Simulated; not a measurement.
## Ga3Sb3H2: geometry relaxation (part 4 of 4)

Ga3Sb3H2 (8 atoms in the cell); DFT PBE, scalar-relativistic, plane waves, PAW, spin-polarised; cutoff 420 eV, 1×1×12 k-mesh, Gaussian smearing of 0.05 eV, collinear spins. The run did not end well. It belongs to a series of runs on one base structure; here: zigzag ribbon, 3 formula units a period, edges capped with H, edge spins parallel.

Geometry of the input (Å; fractional positions):
```
21.0000  0.0000  0.0000
0.0000  10.0000  0.0000
0.0000  0.0000  4.3757
Ga 0.3528  0.4652  0.5000
Ga 0.5333  0.4652  0.0000
Ga 0.7137  0.4652  0.5000
Sb 0.2927  0.5348  0.0000
Sb 0.4731  0.5348  0.5000
Sb 0.6536  0.5348  0.0000
H  0.7858  0.5069  0.5000
H  0.2142  0.4894  0.0000
```

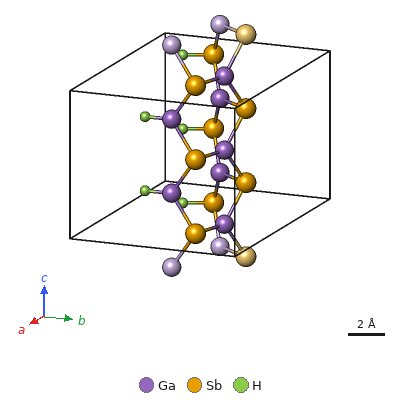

The geometry at step 27 of the log (ball-and-stick view of the 1 × 2 repeat of the cell, with the vacuum cut short, seen slightly off an axis; neighbours outside the cell are drawn fainter).

Trajectory as extended XYZ, continued
```
8
Lattice="21.0000 0.0000 0.0000 0.0000 10.0000 0.0000 0.0000 0.0000 4.3440" Properties=species:S:1:pos:R:3:forces:R:3 step=7 energy=-30832.23789 pressure_GPa=-0.07
Ga    7.4259    4.8727    2.1720    0.1589   0.0520   0.0000
Ga   11.1718    5.2374    0.0000    0.1277   0.0461   0.0000
Ga   14.8826    4.6716    2.1720   -0.4459   0.2435   0.0000
Sb    6.0177    5.3860    0.0000    0.0404   0.1021   0.0000
Sb    9.8610    5.9065    2.1720   -0.0969  -0.0280   0.0000
Sb   13.7805    5.6500    0.0000   -0.0221  -0.1218   0.0000
H    16.3474    4.1660    2.1720    0.2654  -0.1633   0.0000
H     4.9179    4.0727    0.0000   -0.0276  -0.1307   0.0000
8
Lattice="21.0000 0.0000 0.0000 0.0000 10.0000 0.0000 0.0000 0.0000 4.3435" Properties=species:S:1:pos:R:3:forces:R:3 step=9 energy=-30832.28103 pressure_GPa=-0.16
Ga    7.5266    4.9715    2.1717   -0.0251  -0.0362   0.0000
Ga   11.2002    5.5143    0.0000    0.0744   0.0149   0.0000
Ga   14.7289    4.6262    2.1717    0.3893  -0.1264   0.0000
Sb    6.0197    5.2479    0.0000    0.1170   0.1309   0.0000
Sb    9.8820    6.1802    2.1717   -0.1316  -0.0102   0.0000
Sb   13.8225    5.7767    0.0000   -0.1022  -0.0642   0.0000
H    16.1392    3.8436    2.1717   -0.4304   0.1591   0.0000
H     5.0858    3.8023    0.0000    0.1086  -0.0679   0.0000
8
Lattice="21.0000 0.0000 0.0000 0.0000 10.0000 0.0000 0.0000 0.0000 4.3344" Properties=species:S:1:pos:R:3:forces:R:3 step=11 energy=-30832.33902 pressure_GPa=-0.05
Ga    7.6134    5.0189    2.1672   -0.0447   0.0231   0.0000
Ga   11.1621    5.7012    0.0000   -0.0066  -0.0001   0.0000
Ga   14.6087    4.6039    2.1672    0.1209  -0.1468   0.0000
Sb    6.1005    5.1968    0.0000   -0.0551  -0.1951   0.0000
Sb    9.8464    6.3863    2.1672    0.0151   0.0309   0.0000
Sb   13.7702    5.7902    0.0000    0.0269   0.0515   0.0000
H    15.8878    3.6643    2.1672   -0.1570   0.0872   0.0000
H     5.4158    3.6011    0.0000    0.1004   0.1492   0.0000
8
Lattice="21.0000 0.0000 0.0000 0.0000 10.0000 0.0000 0.0000 0.0000 4.3162" Properties=species:S:1:pos:R:3:forces:R:3 step=13 energy=-30832.36423 pressure_GPa=-0.13
Ga    7.6952    5.0978    2.1581   -0.0647   0.0480   0.0000
Ga   11.1622    5.9139    0.0000    0.0051   0.0135   0.0000
Ga   14.4758    4.5596    2.1581    0.2048  -0.2508   0.0000
Sb    6.1422    5.0813    0.0000    0.0256  -0.2919   0.0000
Sb    9.8366    6.6300    2.1581   -0.0275  -0.0384   0.0000
Sb   13.7800    5.8776    0.0000    0.0570  -0.0403   0.0000
H    15.6043    3.4127    2.1581   -0.3056   0.2903   0.0000
H     5.7086    3.3899    0.0000    0.1053   0.2697   0.0000
8
Lattice="21.0000 0.0000 0.0000 0.0000 10.0000 0.0000 0.0000 0.0000 4.3042" Properties=species:S:1:pos:R:3:forces:R:3 step=15 energy=-30832.40120 pressure_GPa=-0.03
Ga    7.7891    5.1681    2.1521   -0.1046  -0.0345   0.0000
Ga   11.1371    6.0993    0.0000    0.0124  -0.0054   0.0000
Ga   14.3104    4.5133    2.1521    0.0208  -0.0721   0.0000
Sb    6.2452    4.9421    0.0000    0.0859   0.0886   0.0000
Sb    9.8131    6.8356    2.1521    0.0034   0.0142   0.0000
Sb   13.7445    5.8906    0.0000    0.0383  -0.0022   0.0000
H    15.3014    3.2797    2.1521   -0.0866   0.0809   0.0000
H     6.0640    3.2341    0.0000    0.0304  -0.0695   0.0000
8
Lattice="21.0000 0.0000 0.0000 0.0000 10.0000 0.0000 0.0000 0.0000 4.3026" Properties=species:S:1:pos:R:3:forces:R:3 step=17 energy=-30832.41409 pressure_GPa=-0.05
Ga    7.8470    5.2444    2.1513    0.0822  -0.1310   0.0000
Ga   11.1517    6.2694    0.0000   -0.0299  -0.0529   0.0000
Ga   14.1371    4.4952    2.1513    0.0520  -0.1125   0.0000
Sb    6.3619    4.8178    0.0000   -0.0851  -0.1726   0.0000
Sb    9.8110    6.9850    2.1513   -0.0140   0.0694   0.0000
Sb   13.7472    5.9357    0.0000    0.0157   0.0294   0.0000
H    14.9593    3.1413    2.1513   -0.0846   0.0994   0.0000
H     6.3898    3.0740    0.0000    0.0636   0.2708   0.0000
8
Lattice="21.0000 0.0000 0.0000 0.0000 10.0000 0.0000 0.0000 0.0000 4.2996" Properties=species:S:1:pos:R:3:forces:R:3 step=19 energy=-30832.43327 pressure_GPa=-0.06
Ga    7.9709    5.2180    2.1498    0.0426   0.0741   0.0000
Ga   11.1206    6.3979    0.0000    0.0061  -0.0047   0.0000
Ga   13.9785    4.4833    2.1498    0.0538  -0.2041   0.0000
Sb    6.4991    4.7250    0.0000    0.0127  -0.1527   0.0000
Sb    9.7764    7.1392    2.1498   -0.0174  -0.0457   0.0000
Sb   13.7061    5.9638    0.0000    0.0225  -0.0043   0.0000
H    14.6338    3.0296    2.1498   -0.1061   0.2222   0.0000
H     6.7194    3.0061    0.0000   -0.0141   0.1152   0.0000
8
Lattice="21.0000 0.0000 0.0000 0.0000 10.0000 0.0000 0.0000 0.0000 4.2980" Properties=species:S:1:pos:R:3:forces:R:3 step=21 energy=-30832.44707 pressure_GPa=-0.04
Ga    8.0735    5.2401    2.1490    0.0079   0.0147   0.0000
Ga   11.1093    6.5158    0.0000    0.0062   0.0006   0.0000
Ga   13.8039    4.4749    2.1490    0.0206  -0.0588   0.0000
Sb    6.6496    4.5979    0.0000    0.0100  -0.0061   0.0000
Sb    9.7604    7.2640    2.1490   -0.0164  -0.0338   0.0000
Sb   13.6772    5.9804    0.0000   -0.0013  -0.0058   0.0000
H    14.3059    2.9754    2.1490   -0.0410   0.0728   0.0000
H     7.0250    2.9144    0.0000    0.0140   0.0165   0.0000
8
Lattice="21.0000 0.0000 0.0000 0.0000 10.0000 0.0000 0.0000 0.0000 4.2920" Properties=species:S:1:pos:R:3:forces:R:3 step=23 energy=-30832.45589 pressure_GPa=-0.04
Ga    8.1740    5.2489    2.1460   -0.0199  -0.0153   0.0000
Ga   11.1035    6.6151    0.0000   -0.0138   0.0123   0.0000
Ga   13.6222    4.4853    2.1460    0.0206  -0.0449   0.0000
Sb    6.8077    4.4726    0.0000    0.0334  -0.0503   0.0000
Sb    9.7423    7.3591    2.1460    0.0085  -0.0062   0.0000
Sb   13.6545    6.0081    0.0000    0.0086  -0.0209   0.0000
H    13.9217    2.9332    2.1460   -0.0267   0.0651   0.0000
H     7.3789    2.8404    0.0000   -0.0107   0.0601   0.0000
8
Lattice="21.0000 0.0000 0.0000 0.0000 10.0000 0.0000 0.0000 0.0000 4.2797" Properties=species:S:1:pos:R:3:forces:R:3 step=25 energy=-30832.45026 pressure_GPa=-0.09 accepted=F
Ga    8.2251    5.2734    2.1399    0.1750  -0.0213   0.0000
Ga   11.1030    6.7084    0.0000   -0.0096  -0.0001   0.0000
Ga   13.4420    4.5133    2.1399    0.0490  -0.2347   0.0000
Sb    6.9791    4.3064    0.0000   -0.0424  -0.0734   0.0000
Sb    9.7285    7.4573    2.1399   -0.0663  -0.0888   0.0000
Sb   13.6486    6.0388    0.0000   -0.0524  -0.0215   0.0000
H    13.5321    2.9175    2.1399   -0.0347   0.2664   0.0000
H     7.7464    2.7476    0.0000   -0.0186   0.1734   0.0000
8
Lattice="21.0000 0.0000 0.0000 0.0000 10.0000 0.0000 0.0000 0.0000 4.2809" Properties=species:S:1:pos:R:3:forces:R:3 step=27 energy=-30832.46111 pressure_GPa=-0.02
Ga    8.2581    5.2473    2.1405    0.0152  -0.0459   0.0000
Ga   11.0954    6.7105    0.0000   -0.0049  -0.0201   0.0000
Ga   13.4505    4.5090    2.1405   -0.0085  -0.0182   0.0000
Sb    6.9754    4.3221    0.0000    0.0065  -0.0117   0.0000
Sb    9.7167    7.4367    2.1405   -0.0080   0.0160   0.0000
Sb   13.6323    6.0325    0.0000    0.0082  -0.0066   0.0000
H    13.5364    2.9330    2.1405   -0.0042   0.0357   0.0000
H     7.7401    2.7717    0.0000   -0.0043   0.0508   0.0000
8
Lattice="21.0000 0.0000 0.0000 0.0000 10.0000 0.0000 0.0000 0.0000 4.2801" Properties=species:S:1:pos:R:3:forces:R:3 step=29 energy=-30832.46253 pressure_GPa=-0.01
Ga    8.2970    5.2285    2.1400   -0.0305  -0.0183   0.0000
Ga   11.0872    6.7210    0.0000    0.0027   0.0079   0.0000
Ga   13.3928    4.5237    2.1400    0.0153   0.0014   0.0000
Sb    7.0246    4.2857    0.0000    0.0305  -0.0143   0.0000
Sb    9.7063    7.4468    2.1400    0.0047   0.0129   0.0000
Sb   13.6231    6.0419    0.0000    0.0013  -0.0041   0.0000
H    13.4272    2.9482    2.1400   -0.0113   0.0009   0.0000
H     7.8469    2.7670    0.0000   -0.0127   0.0136   0.0000
8
Lattice="21.0000 0.0000 0.0000 0.0000 10.0000 0.0000 0.0000 0.0000 4.2778" Properties=species:S:1:pos:R:3:forces:R:3 step=31 energy=-30832.46364 pressure_GPa=-0.02
Ga    8.3418    5.2084    2.1389    0.0225  -0.0188   0.0000
Ga   11.0926    6.7572    0.0000   -0.0077   0.0033   0.0000
Ga   13.3037    4.5610    2.1389   -0.0005  -0.0866   0.0000
Sb    7.1233    4.1970    0.0000   -0.0191   0.0147   0.0000
Sb    9.6966    7.4661    2.1389   -0.0029  -0.0059   0.0000
Sb   13.6282    6.0678    0.0000    0.0026   0.0090   0.0000
H    13.1977    2.9818    2.1389   -0.0021   0.0820   0.0000
H     8.0210    2.7235    0.0000    0.0070   0.0022   0.0000
8
Lattice="21.0000 0.0000 0.0000 0.0000 10.0000 0.0000 0.0000 0.0000 4.2757" Properties=species:S:1:pos:R:3:forces:R:3 step=33 energy=-30832.46573 pressure_GPa=-0.01
Ga    8.4220    5.1480    2.1379   -0.0192  -0.0050   0.0000
Ga   11.1007    6.7941    0.0000   -0.0108  -0.0025   0.0000
Ga   13.2050    4.6152    2.1379    0.0248   0.0477   0.0000
Sb    7.2261    4.1076    0.0000   -0.0072   0.0283   0.0000
Sb    9.6799    7.4589    2.1379    0.0114   0.0047   0.0000
Sb   13.6367    6.1093    0.0000    0.0058  -0.0245   0.0000
H    12.9581    3.0595    2.1379   -0.0178  -0.0126   0.0000
H     8.1763    2.6703    0.0000    0.0129  -0.0360   0.0000
8
Lattice="21.0000 0.0000 0.0000 0.0000 10.0000 0.0000 0.0000 0.0000 4.2753" Properties=species:S:1:pos:R:3:forces:R:3 step=35 energy=-30832.47333 pressure_GPa=-0.03
Ga    8.5025    5.0561    2.1376    0.0338  -0.0226   0.0000
Ga   11.1403    6.8234    0.0000   -0.0185  -0.0181   0.0000
Ga   13.0933    4.7324    2.1376   -0.0348  -0.0674   0.0000
Sb    7.3559    3.9686    0.0000   -0.0825   0.0679   0.0000
Sb    9.6815    7.4120    2.1376    0.0218  -0.0087   0.0000
Sb   13.6908    6.1865    0.0000    0.0087  -0.0332   0.0000
H    12.5979    3.2231    2.1376    0.0206   0.1393   0.0000
H     8.3428    2.5607    0.0000    0.0509  -0.0572   0.0000
8
Lattice="21.0000 0.0000 0.0000 0.0000 10.0000 0.0000 0.0000 0.0000 4.2749" Properties=species:S:1:pos:R:3:forces:R:3 step=37 energy=-30832.45245 pressure_GPa=0.09 accepted=F
Ga    8.5506    4.9734    2.1374    0.0556  -0.1219   0.0000
Ga   11.1999    6.8375    0.0000    0.0564  -0.1140   0.0000
Ga   13.0035    4.8201    2.1374    0.3951   0.9887   0.0000
Sb    7.4238    3.8583    0.0000   -0.0404  -0.0005   0.0000
Sb    9.7264    7.3229    2.1374   -0.0632   0.0928   0.0000
Sb   13.7460    6.2115    0.0000    0.0969   0.0286   0.0000
H    12.3166    3.4817    2.1374   -0.4962  -0.9412   0.0000
H     8.4382    2.4573    0.0000   -0.0042   0.0675   0.0000
8
Lattice="21.0000 0.0000 0.0000 0.0000 10.0000 0.0000 0.0000 0.0000 4.2741" Properties=species:S:1:pos:R:3:forces:R:3 step=39 energy=-30832.49837 pressure_GPa=-0.02
Ga    8.5636    4.9519    2.1371    0.0152  -0.0231   0.0000
Ga   11.2161    6.8040    0.0000    0.0273   0.0070   0.0000
Ga   12.9903    4.8615    2.1371    0.0236   0.0153   0.0000
Sb    7.4075    3.8704    0.0000   -0.0217   0.0104   0.0000
Sb    9.7340    7.3129    2.1371    0.0164  -0.0211   0.0000
Sb   13.7811    6.2336    0.0000   -0.0132   0.0041   0.0000
H    12.2862    3.4498    2.1371   -0.0554   0.0212   0.0000
H     8.4259    2.4788    0.0000    0.0078  -0.0138   0.0000
8
Lattice="21.0000 0.0000 0.0000 0.0000 10.0000 0.0000 0.0000 0.0000 4.2726" Properties=species:S:1:pos:R:3:forces:R:3 step=41 energy=-30832.51942 pressure_GPa=-0.04
Ga    8.6135    4.8650    2.1363   -0.0098  -0.0117   0.0000
Ga   11.3101    6.7915    0.0000    0.0011   0.0328   0.0000
Ga   12.9112    4.9561    2.1363   -0.0269  -0.0491   0.0000
Sb    7.4213    3.8122    0.0000    0.0934  -0.0580   0.0000
Sb    9.8076    7.2156    2.1363    0.0117   0.0110   0.0000
Sb   13.8725    6.2476    0.0000   -0.0369  -0.0576   0.0000
H    12.0107    3.6493    2.1363    0.0247   0.0970   0.0000
H     8.4581    2.4256    0.0000   -0.0574   0.0356   0.0000
8
Lattice="21.0000 0.0000 0.0000 0.0000 10.0000 0.0000 0.0000 0.0000 4.2733" Properties=species:S:1:pos:R:3:forces:R:3 step=43 energy=-30832.54347 pressure_GPa=-0.04
Ga    8.7702    4.7923    2.1367    0.0443   0.0069   0.0000
Ga   11.3557    6.8664    0.0000    0.0018   0.0228   0.0000
Ga   12.7391    5.0144    2.1367   -0.0440  -0.0795   0.0000
Sb    7.5717    3.7388    0.0000    0.1622  -0.0649   0.0000
Sb    9.8396    7.2235    2.1367   -0.0683   0.0454   0.0000
Sb   13.8758    6.1645    0.0000   -0.0415  -0.0405   0.0000
H    11.6731    3.8347    2.1367    0.0222   0.0343   0.0000
H     8.5797    2.3282    0.0000   -0.0767   0.0755   0.0000
8
Lattice="21.0000 0.0000 0.0000 0.0000 10.0000 0.0000 0.0000 0.0000 4.2751" Properties=species:S:1:pos:R:3:forces:R:3 step=45 energy=-30832.64855 pressure_GPa=-0.07
Ga    9.0440    4.7315    2.1375    0.1621  -0.0143   0.0000
Ga   11.3274    6.9624    0.0000    0.0321   0.0435   0.0000
Ga   12.5187    5.0205    2.1375    0.0062   0.0378   0.0000
Sb    7.8243    3.6929    0.0000    0.2098  -0.0260   0.0000
Sb    9.8145    7.3109    2.1375   -0.1177   0.0316   0.0000
Sb   13.7866    6.0360    0.0000   -0.1081  -0.1452   0.0000
H    11.3067    3.9575    2.1375   -0.1249   0.0115   0.0000
H     8.7828    2.2511    0.0000   -0.0594   0.0611   0.0000
```

Outcome

- outcome: not converged
- hardware: 4 threads of AMD EPYC (Zen 5), 32 GiB of memory available, shared host
- wall time: 9.2 min (CPU time 36 min)
- peak memory: 1.8 GiB

The run did not converge: “variable-cell relaxation did not converge after 45 steps: max|allowed force component| = 2.10e-1 eV/Å (threshold 2.0e-2), largest principal stress residual = 8.34e-3 GPa on the free part of the cell (threshold 3.0e-2). Raise `relax.max_steps` over both its present limit and 45, loosen the thresholds, or start from a cell closer to the target (`relax.cell.p_target` or `relax.cell.sigma_target`) …” Its last values aren't those of a finished run. The program warns: starting moments were lost or changed.
